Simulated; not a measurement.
**Geometry relaxation, with input and output: Ta$_{2}$Si (part 1 of 3)**

The run: geometry relaxation of Ta$_{2}$Si (P4/mmm, 6 atoms in the cell). Method and program: DFT, PBE, plane waves, PAW, no spin polarisation.

The structure was made by a generator, so it may or may not be a known phase. Some settings of this run were made unusual or wrong on purpose. Figures and captions count atoms from 1; the log counts them from 0 in places.

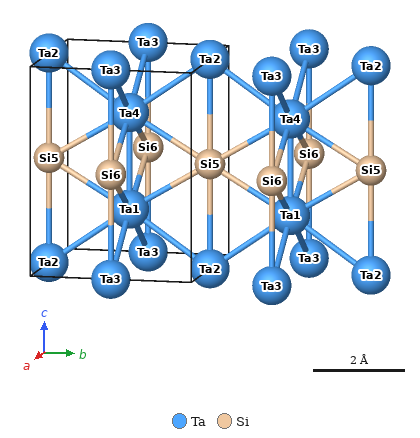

**Figure 1.** The input geometry (ball-and-stick view of the cell of the calculation, repeated 1 × 2 × 1, seen slightly off an axis; atoms are numbered from 1 in the order of the input). An atom can appear more than once, as a periodic image. Near neighbours in the periodic cell (some may lie outside the picture): Ta has 4 Si at 2.12 Å and 5 Ta at 2.16 to 2.22 Å; Ta has 2 Si at 2.34 Å and 4 Ta at 2.22 Å; Si has 6 Ta at 2.12 to 2.34 Å.

### Input
```yaml
crystal:
  lattice:
    - [3.64593922, 0.0, 0.0]
    - [0.0, 3.64593922, 0.0]
    - [0.0, 0.0, 4.68672071]
  atoms:
    - { symbol: Ta, position: [0.5, 0.5, 0.26955965] }
    - { symbol: Ta, position: [0.5, 0.0, 0.0] }
    - { symbol: Ta, position: [0.0, 0.5, 0.0] }
    - { symbol: Ta, position: [0.5, 0.5, 0.73044035] }
    - { symbol: Si, position: [0.5, 0.0, 0.5] }
    - { symbol: Si, position: [0.0, 0.5, 0.5] }
basis:
  ecutwfc: 420
kpoints:
  mp_grid: { grid: [8, 8, 6] }
hamiltonian:
  xc: pbe
scf:
  occupations: { method: gaussian, width: 0.1 }
  max_iter: 100
output:
  forces: true
  eigenvalues: true
  stress: true
relax:
  adjacent_minimum: "off"
  f_tol: 0.01
  max_steps: 80
  cell: { stress_tol: 0.05 }
```

Command:
```bash
dft run input.yaml --threads 1 --pin off --max-ram 2560MiB --backend cpu --events-out ev --progress --plain --runs-dir out
```

### The program's output
```
The last accepted step is kept in [file] (removed where the run ends without a failure and the disk answers)
Engine: dft, x86_64-unknown-linux-gnu
Pseudopotentials: kind: paw
Pseudopotential: Ta, paw, valence charge 13, recommended cutoff 420 eV (normal), Ta.paw
Pseudopotential: Si, paw, valence charge 4, recommended cutoff 420 eV (normal), Si.paw
Functional definition: PBE
  parameter kappa = 0.804
  parameter beta = 0.06672455060314922
  exchange = pbe_x(kappa = kappa, mu = beta*pi^2/3)
  correlation = pbe_c(beta = beta)
Crystal: 6 atoms, lattice volume = 62.300 Å³
Basis set: ecut = 420 eV, 1207 PW (Γ), exchange–correlation on 50×50×64 points (8 copies of the dense FFT grid, shifted against one another)
Bands: 36, of which v1, the nominal top of the filled ones, is band 30 counted from 1 (29 counted from 0)
Symmetry: 16 space group operations
Space group: P4/mmm (ITA 123), of the structure as read, at distance tolerance 4.0e-5 Å
k-points: 60 of 384
Non-local potential: Ta, projectors of the file, l = 0: 3, l = 1: 2, l = 2: 2, l = 3: 1
Non-local potential: Si, projectors of the file, l = 0: 2, l = 1: 2, l = 2: 2
PAW form: soft (Blöchl's): semilocal exchange-correlation on the pseudo side does not see the compensation charge
PAW one-centre angular grid: Ta, 590 points (default); XC on 64 Gauss nodes
PAW one-centre angular grid: Si, 110 points (default); XC on 64 Gauss nodes
Initial density: superposition of atomic densities (neutral atoms: chi_scale 0, normalization atom), corrected by the library's trained network
Initial wavefunctions: pseudopotential atomic-orbital guess
Functional: x = pbe(κ = 0.804, μ = 0.2195149727645171), c = pbe(β = 0.06672455060314922)
SCF iter   1: F=—  HF=-40962.833254 eV  |F-HF|=—  |Δ(HF+E_count)|=         —  Δρ=3.51e-2  dr2=8.55e-1  ethr=1.77e-3  ⟨swp⟩=7.2  Hψ=10261  notcnv=0
preconditioner: auto → Kerker (q_TF=auto, 2.711 Å⁻¹)  [metal: Δε(μ)=0.005 eV  Ē_g=7.582 eV  σ=0.100 eV  W_gap=0.03  n_scr=20 (ndim 8)  ℏωp=24.9 eV  f_vac=0.000  D(μ)=3.83/eV (n_scr^D=36)]
SCF iter   2: F=—  HF=-40962.699858 eV  |F-HF|=—  |Δ(HF+E_count)|=   1.33e-1  Δρ=2.12e-2  dr2=3.35e-1  ethr=1.42e-3  ⟨swp⟩=1.3  Hψ=2666  notcnv=0  defer=4
SCF iter   3: F=—  HF=-40962.623100 eV  |F-HF|=—  |Δ(HF+E_count)|=   7.68e-2  Δρ=2.92e-3  dr2=7.29e-3  ethr=5.59e-4  ⟨swp⟩=2.5  Hψ=3192  notcnv=0  defer=35
SCF iter   4: F=—  HF=-40962.623346 eV  |F-HF|=—  |Δ(HF+E_count)|=   2.47e-4  Δρ=1.18e-3  dr2=1.34e-3  ethr=1.22e-5  ⟨swp⟩=2.1  Hψ=3357  notcnv=0  defer=61
SCF iter   5: F=—  HF=-40962.623290 eV  |F-HF|=—  |Δ(HF+E_count)|=   5.67e-5  Δρ=2.61e-4  dr2=4.18e-5  ethr=2.24e-6  ⟨swp⟩=2.0  Hψ=2907  notcnv=0  defer=61
SCF iter   6: F=—  HF=-40962.623470 eV  |F-HF|=—  |Δ(HF+E_count)|=   1.81e-4  Δρ=6.67e-5  dr2=2.81e-6  ethr=6.96e-8  ⟨swp⟩=2.0  Hψ=2958  notcnv=0  defer=73
SCF iter   7: F=-40962.623470 eV  HF=-40962.623470 eV  |F-HF|=2.37e-8  |Δ(HF+E_count)|=   1.61e-7  Δρ=1.13e-5  dr2=6.99e-8  ethr=1.67e-10  ⟨swp⟩=10.6  Hψ=12056  notcnv=0
SCF 1 converged in 7 iterations: F = -40962.623470 eV  dr2 = 6.99e-8
  greatest PAW one-centre occupation: 1.000 electrons in one spin orbital (limit 2), on the Ta atom at site 3 (counted from 0), in its partial waves of l = 0
relax step   1: F+E_penalty+E_count = -40962.62347020 eV  Δ(F+E_penalty+E_count) = +0.000e0 eV  max|allowed force component| = 2.346e0 eV/Å  Δτ_max = 0.0000 Å  P = +329.192 GPa  Ω = 62.300 Å³  (7 SCF iters, dr2 threshold 1.00e-7 eV, accepted)
Crystal: 6 atoms, lattice volume = 70.303 Å³
Basis set: ecut = 420 eV, 1385 PW (Γ), exchange–correlation on 50×50×64 points (8 copies of the dense FFT grid, shifted against one another)
Initial density: handed on by an earlier stage of this run
Initial wavefunctions: those handed on with the density
iter 1 solved again at ethr=1.06e-3 eV; its pass at ethr=3.10e-3 eV (dr2=6.36e-1 eV) is discarded
SCF iter   1: F=—  HF=-40976.271999 eV  |F-HF|=—  |Δ(HF+E_count)|=         —  Δρ=1.83e-2  dr2=6.33e-1  ethr=1.06e-3  ⟨swp⟩=1.0  Hψ=12370  notcnv=0
preconditioner: auto → Kerker (q_TF=auto, 2.657 Å⁻¹)  [metal: Δε(μ)=0.005 eV  Ē_g=6.880 eV  σ=0.100 eV  W_gap=0.03  n_scr=20 (ndim 8)  ℏωp=23.4 eV  f_vac=0.000  D(μ)=2.82/eV (n_scr^D=28)]
SCF iter   2: F=—  HF=-40976.169881 eV  |F-HF|=—  |Δ(HF+E_count)|=   1.02e-1  Δρ=9.79e-3  dr2=1.83e-1  ethr=1.05e-3  ⟨swp⟩=2.1  Hψ=2665  notcnv=0
SCF iter   3: F=—  HF=-40976.121689 eV  |F-HF|=—  |Δ(HF+E_count)|=   4.82e-2  Δρ=2.92e-3  dr2=1.38e-2  ethr=3.05e-4  ⟨swp⟩=2.1  Hψ=3297  notcnv=0  defer=9
SCF iter   4: F=—  HF=-40976.118352 eV  |F-HF|=—  |Δ(HF+E_count)|=   3.34e-3  Δρ=9.22e-4  dr2=9.11e-4  ethr=2.29e-5  ⟨swp⟩=2.0  Hψ=3222  notcnv=0  defer=10
SCF iter   5: F=—  HF=-40976.118326 eV  |F-HF|=—  |Δ(HF+E_count)|=   2.59e-5  Δρ=2.44e-4  dr2=4.45e-5  ethr=1.52e-6  ⟨swp⟩=2.0  Hψ=2935  notcnv=0  defer=10
SCF iter   6: F=—  HF=-40976.118557 eV  |F-HF|=—  |Δ(HF+E_count)|=   2.31e-4  Δρ=4.06e-5  dr2=1.74e-6  ethr=7.42e-8  ⟨swp⟩=2.0  Hψ=2919  notcnv=0  defer=10
SCF iter   7: F=-40976.118557 eV  HF=-40976.118557 eV  |F-HF|=4.72e-8  |Δ(HF+E_count)|=   2.24e-7  Δρ=9.41e-6  dr2=1.05e-7  ethr=1.00e-9  ⟨swp⟩=9.8  Hψ=9954  notcnv=0
SCF 2 converged in 7 iterations: F = -40976.118557 eV  dr2 = 1.05e-7
relax step   2: F+E_penalty+E_count = -40976.11855731 eV  Δ(F+E_penalty+E_count) = -1.350e1 eV  max|allowed force component| = 9.151e-1 eV/Å  Δτ_max = 0.0042 Å  P = +213.135 GPa  Ω = 70.303 Å³  energy of the carried Pulay correction = -8.340e-3 eV  (7 SCF iters, dr2 threshold 6.00e-7 eV, accepted)
Crystal: 6 atoms, lattice volume = 79.339 Å³
Basis set: ecut = 420 eV, 1561 PW (Γ), exchange–correlation on 50×50×64 points (8 copies of the dense FFT grid, shifted against one another)
iter 1 solved again at ethr=9.81e-4 eV; its pass at ethr=3.10e-3 eV (dr2=5.89e-1 eV) is discarded
SCF iter   1: F=—  HF=-40985.876487 eV  |F-HF|=—  |Δ(HF+E_count)|=         —  Δρ=1.58e-2  dr2=5.86e-1  ethr=9.81e-4  ⟨swp⟩=1.0  Hψ=12261  notcnv=0
preconditioner: auto → Kerker (q_TF=auto, 2.604 Å⁻¹)  [metal: Δε(μ)=0.035 eV  Ē_g=6.278 eV  σ=0.100 eV  W_gap=0.19  n_scr=28 (ndim 8)  ℏωp=22.1 eV  f_vac=0.000  D(μ)=2.90/eV (n_scr^D=20)]
SCF iter   2: F=—  HF=-40985.783515 eV  |F-HF|=—  |Δ(HF+E_count)|=   9.30e-2  Δρ=8.44e-3  dr2=1.78e-1  ethr=9.76e-4  ⟨swp⟩=2.1  Hψ=2687  notcnv=0
SCF iter   3: F=—  HF=-40985.737998 eV  |F-HF|=—  |Δ(HF+E_count)|=   4.55e-2  Δρ=2.55e-3  dr2=1.32e-2  ethr=2.96e-4  ⟨swp⟩=2.0  Hψ=3296  notcnv=0
SCF iter   4: F=—  HF=-40985.735292 eV  |F-HF|=—  |Δ(HF+E_count)|=   2.71e-3  Δρ=8.96e-4  dr2=1.06e-3  ethr=2.20e-5  ⟨swp⟩=2.0  Hψ=3268  notcnv=0  defer=5
SCF iter   5: F=—  HF=-40985.735341 eV  |F-HF|=—  |Δ(HF+E_count)|=   4.93e-5  Δρ=2.28e-4  dr2=4.60e-5  ethr=1.76e-6  ⟨swp⟩=2.0  Hψ=2934  notcnv=0  defer=5
SCF iter   6: F=—  HF=-40985.735479 eV  |F-HF|=—  |Δ(HF+E_count)|=   1.39e-4  Δρ=4.02e-5  dr2=2.09e-6  ethr=7.67e-8  ⟨swp⟩=2.0  Hψ=2935  notcnv=0  defer=5
SCF iter   7: F=-40985.735480 eV  HF=-40985.735480 eV  |F-HF|=4.81e-8  |Δ(HF+E_count)|=   5.55e-7  Δρ=9.13e-6  dr2=1.19e-7  ethr=1.00e-9  ⟨swp⟩=9.3  Hψ=9868  notcnv=0
SCF 3 converged in 7 iterations: F = -40985.735480 eV  dr2 = 1.19e-7
  greatest PAW one-centre occupation: 0.999 electrons in one spin orbital (limit 2), on the Ta atom at site 3 (counted from 0), in its partial waves of l = 0
relax step   3: F+E_penalty+E_count = -40985.73547988 eV  Δ(F+E_penalty+E_count) = -9.617e0 eV  max|allowed force component| = 2.485e-1 eV/Å  Δτ_max = 0.0013 Å  P = +131.782 GPa  Ω = 79.339 Å³  energy of the carried Pulay correction = -1.663e-2 eV  (7 SCF iters, dr2 threshold 6.00e-7 eV, accepted)
Crystal: 6 atoms, lattice volume = 89.520 Å³
Basis set: ecut = 420 eV, 1769 PW (Γ), exchange–correlation on 50×50×64 points (8 copies of the dense FFT grid, shifted against one another)
iter 1 solved again at ethr=9.63e-4 eV; its pass at ethr=3.10e-3 eV (dr2=5.78e-1 eV) is discarded
SCF iter   1: F=—  HF=-40992.337057 eV  |F-HF|=—  |Δ(HF+E_count)|=         —  Δρ=1.42e-2  dr2=5.75e-1  ethr=9.63e-4  ⟨swp⟩=1.0  Hψ=12209  notcnv=0
preconditioner: auto → Kerker (q_TF=auto, 2.552 Å⁻¹)  [metal: Δε(μ)=0.011 eV  Ē_g=5.738 eV  σ=0.100 eV  W_gap=0.06  n_scr=28 (ndim 8)  ℏωp=20.8 eV  f_vac=0.000  D(μ)=3.66/eV (n_scr^D=28)]
SCF iter   2: F=—  HF=-40992.246571 eV  |F-HF|=—  |Δ(HF+E_count)|=   9.05e-2  Δρ=7.45e-3  dr2=1.71e-1  ethr=9.58e-4  ⟨swp⟩=2.0  Hψ=2581  notcnv=0
SCF iter   3: F=—  HF=-40992.204331 eV  |F-HF|=—  |Δ(HF+E_count)|=   4.22e-2  Δρ=2.36e-3  dr2=1.40e-2  ethr=2.85e-4  ⟨swp⟩=2.0  Hψ=3102  notcnv=0
SCF iter   4: F=—  HF=-40992.201738 eV  |F-HF|=—  |Δ(HF+E_count)|=   2.59e-3  Δρ=9.11e-4  dr2=1.42e-3  ethr=2.34e-5  ⟨swp⟩=2.0  Hψ=3081  notcnv=0  defer=2
SCF iter   5: F=—  HF=-40992.201853 eV  |F-HF|=—  |Δ(HF+E_count)|=   1.15e-4  Δρ=2.46e-4  dr2=6.29e-5  ethr=2.36e-6  ⟨swp⟩=2.0  Hψ=2967  notcnv=0  defer=2
SCF iter   6: F=—  HF=-40992.201687 eV  |F-HF|=—  |Δ(HF+E_count)|=   1.66e-4  Δρ=4.98e-5  dr2=4.11e-6  ethr=1.05e-7  ⟨swp⟩=2.0  Hψ=2949  notcnv=0  defer=2
SCF iter   7: F=-40992.201689 eV  HF=-40992.201689 eV  |F-HF|=4.07e-8  |Δ(HF+E_count)|=   1.67e-6  Δρ=1.02e-5  dr2=1.54e-7  ethr=1.00e-9  ⟨swp⟩=8.8  Hψ=9674  notcnv=0
SCF 4 converged in 7 iterations: F = -40992.201689 eV  dr2 = 1.54e-7
relax step   4: F+E_penalty+E_count = -40992.20168886 eV  Δ(F+E_penalty+E_count) = -6.466e0 eV  max|allowed force component| = 1.387e-1 eV/Å  Δτ_max = 0.0009 Å  P = +75.327 GPa  Ω = 89.520 Å³  energy of the carried Pulay correction = -2.481e-2 eV  (7 SCF iters, dr2 threshold 6.00e-7 eV, accepted)
Crystal: 6 atoms, lattice volume = 101.563 Å³
Basis set: ecut = 420 eV, 2003 PW (Γ), exchange–correlation on 50×50×64 points (8 copies of the dense FFT grid, shifted against one another)
iter 1 solved again at ethr=1.01e-3 eV; its pass at ethr=3.10e-3 eV (dr2=6.08e-1 eV) is discarded
SCF iter   1: F=—  HF=-40996.334509 eV  |F-HF|=—  |Δ(HF+E_count)|=         —  Δρ=1.31e-2  dr2=6.06e-1  ethr=1.01e-3  ⟨swp⟩=1.0  Hψ=12263  notcnv=0
preconditioner: auto → Kerker (q_TF=auto, 2.499 Å⁻¹)  [metal: Δε(μ)=0.038 eV  Ē_g=5.229 eV  σ=0.100 eV  W_gap=0.21  n_scr=28 (ndim 8)  ℏωp=19.5 eV  f_vac=0.002  D(μ)=4.12/eV (n_scr^D=36)]
SCF iter   2: F=—  HF=-40996.241733 eV  |F-HF|=—  |Δ(HF+E_count)|=   9.28e-2  Δρ=6.94e-3  dr2=1.85e-1  ethr=1.01e-3  ⟨swp⟩=1.9  Hψ=2471  notcnv=0
SCF iter   3: F=—  HF=-40996.197090 eV  |F-HF|=—  |Δ(HF+E_count)|=   4.46e-2  Δρ=2.36e-3  dr2=1.87e-2  ethr=3.08e-4  ⟨swp⟩=2.1  Hψ=3069  notcnv=0
SCF iter   4: F=—  HF=-40996.194005 eV  |F-HF|=—  |Δ(HF+E_count)|=   3.08e-3  Δρ=1.08e-3  dr2=2.65e-3  ethr=3.11e-5  ⟨swp⟩=2.1  Hψ=3076  notcnv=0  defer=2
SCF iter   5: F=—  HF=-40996.194210 eV  |F-HF|=—  |Δ(HF+E_count)|=   2.05e-4  Δρ=3.31e-4  dr2=1.37e-4  ethr=4.41e-6  ⟨swp⟩=2.0  Hψ=2932  notcnv=0  defer=2
SCF iter   6: F=—  HF=-40996.193665 eV  |F-HF|=—  |Δ(HF+E_count)|=   5.45e-4  Δρ=7.47e-5  dr2=1.22e-5  ethr=2.28e-7  ⟨swp⟩=2.0  Hψ=2957  notcnv=0  defer=2
SCF iter   7: F=-40996.193672 eV  HF=-40996.193672 eV  |F-HF|=2.07e-8  |Δ(HF+E_count)|=   6.30e-6  Δρ=1.30e-5  dr2=2.74e-7  ethr=1.00e-9  ⟨swp⟩=7.3  Hψ=10145  notcnv=0
SCF 5 converged in 7 iterations: F = -40996.193672 eV  dr2 = 2.74e-7
relax step   5: F+E_penalty+E_count = -40996.19367150 eV  Δ(F+E_penalty+E_count) = -3.992e0 eV  max|allowed force component| = 3.297e-2 eV/Å  Δτ_max = 0.0045 Å  P = +34.875 GPa  Ω = 101.563 Å³  energy of the carried Pulay correction = -3.322e-2 eV  (7 SCF iters, dr2 threshold 6.00e-7 eV, accepted)
Crystal: 6 atoms, lattice volume = 114.262 Å³
Basis set: ecut = 420 eV, 2251 PW (Γ), exchange–correlation on 50×50×64 points (8 copies of the dense FFT grid, shifted against one another)
iter 1 solved again at ethr=8.53e-4 eV; its pass at ethr=3.10e-3 eV (dr2=5.12e-1 eV) is discarded
SCF iter   1: F=—  HF=-40997.931360 eV  |F-HF|=—  |Δ(HF+E_count)|=         —  Δρ=1.11e-2  dr2=5.10e-1  ethr=8.53e-4  ⟨swp⟩=1.0  Hψ=12189  notcnv=0
preconditioner: auto → Kerker (q_TF=auto, 2.451 Å⁻¹)  [metal: Δε(μ)=0.015 eV  Ē_g=4.792 eV  σ=0.100 eV  W_gap=0.08  n_scr=28 (ndim 8)  ℏωp=18.4 eV  f_vac=0.005  D(μ)=4.27/eV (n_scr^D=36)]
SCF iter   2: F=—  HF=-40997.852549 eV  |F-HF|=—  |Δ(HF+E_count)|=   7.88e-2  Δρ=5.58e-3  dr2=1.41e-1  ethr=8.50e-4  ⟨swp⟩=2.0  Hψ=2580  notcnv=0
SCF iter   3: F=—  HF=-40997.820378 eV  |F-HF|=—  |Δ(HF+E_count)|=   3.22e-2  Δρ=2.10e-3  dr2=1.89e-2  ethr=2.35e-4  ⟨swp⟩=2.0  Hψ=2811  notcnv=0
SCF iter   4: F=—  HF=-40997.816963 eV  |F-HF|=—  |Δ(HF+E_count)|=   3.42e-3  Δρ=9.69e-4  dr2=2.67e-3  ethr=3.15e-5  ⟨swp⟩=2.0  Hψ=2914  notcnv=0  defer=1
SCF iter   5: F=—  HF=-40997.817220 eV  |F-HF|=—  |Δ(HF+E_count)|=   2.57e-4  Δρ=3.27e-4  dr2=1.71e-4  ethr=4.45e-6  ⟨swp⟩=2.0  Hψ=2940  notcnv=0  defer=1
SCF iter   6: F=—  HF=-40997.816513 eV  |F-HF|=—  |Δ(HF+E_count)|=   7.07e-4  Δρ=7.42e-5  dr2=1.46e-5  ethr=2.84e-7  ⟨swp⟩=2.0  Hψ=2954  notcnv=0  defer=1
SCF iter   7: F=-40997.816521 eV  HF=-40997.816521 eV  |F-HF|=8.73e-8  |Δ(HF+E_count)|=   8.56e-6  Δρ=1.31e-5  dr2=2.86e-7  ethr=1.00e-9  ⟨swp⟩=6.5  Hψ=10276  notcnv=0
the search or the solves at the SCF's close seem to have found levels that the self-consistency loop had missed (the run counts 1). By its estimate they hold under 1e-12 electrons; where the run keeps them, the occupations were computed again with them
SCF 6 converged in 7 iterations: F = -40997.816521 eV  dr2 = 2.86e-7
relax step   6: F+E_penalty+E_count = -40997.81652117 eV  Δ(F+E_penalty+E_count) = -1.623e0 eV  max|allowed force component| = 6.957e-2 eV/Å  Δτ_max = 0.0027 Å  P = +8.522 GPa  Ω = 114.262 Å³  energy of the carried Pulay correction = -4.089e-2 eV  (7 SCF iters, dr2 threshold 6.00e-7 eV, accepted)
Crystal: 6 atoms, lattice volume = 120.371 Å³
Basis set: ecut = 420 eV, 2339 PW (Γ), exchange–correlation on 50×50×64 points (8 copies of the dense FFT grid, shifted against one another)
iter 1 solved again at ethr=1.56e-4 eV; its pass at ethr=3.10e-3 eV (dr2=9.36e-2 eV) is discarded
```

Cost: the run behind this (6 atoms in its input) took 5 min on one thread of Intel Xeon at 2.5 GHz (Skylake/Cascade Lake), with a peak memory of 0.51 GiB. The host was shared, and the program was a development build.
